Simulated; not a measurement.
Convergence test: the plane-wave cutoff (density cutoff scaled with it) is varied and all else is held.
System: CoN (Fm-3m, 2 atoms in the cell).
Method: DFT, PBE, all-electron LAPW, scalar-relativistic; 14×14×14 k-mesh, Fermi–Dirac smearing of 0.08 eV, collinear spins.
ΔE is the free energy less its value at the largest setting, 500 eV.
Dashed lines or grey bands mark the tolerance: 1 meV/atom.
Values: 120 eV, 150 eV, 260 eV and 500 eV.

**How do the results converge (to 1 meV/atom)?**

The free energy at the last setting but one, 260 eV, is still more than 1 meV/atom from the largest setting's value, so the scan doesn't show it converged. It is off by 680 meV/atom at 120 eV, 240 meV/atom at 150 eV and 8.6 meV/atom at 260 eV (always above it). The smaller bases give higher energies, which fall towards the limit as the basis grows.

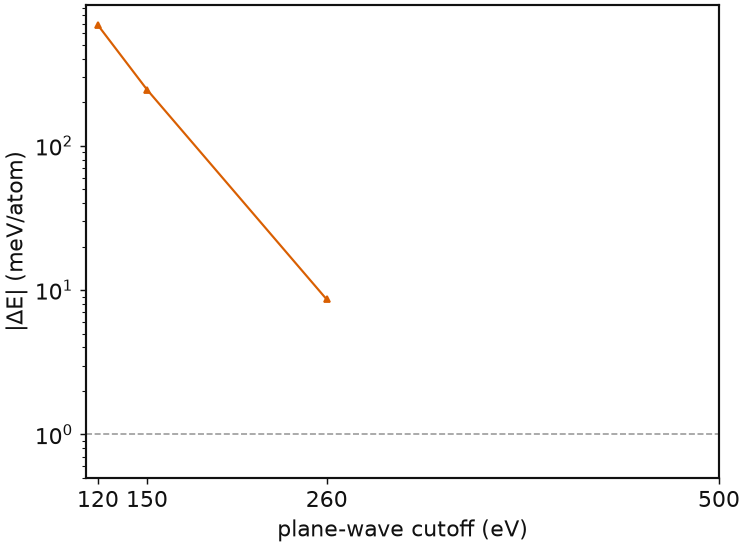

Time and hardware: 4 timed runs behind this (inputs of 2 atoms) took 22 to 44 s of wall time each, on one thread (processor not recorded). The program was a development build.
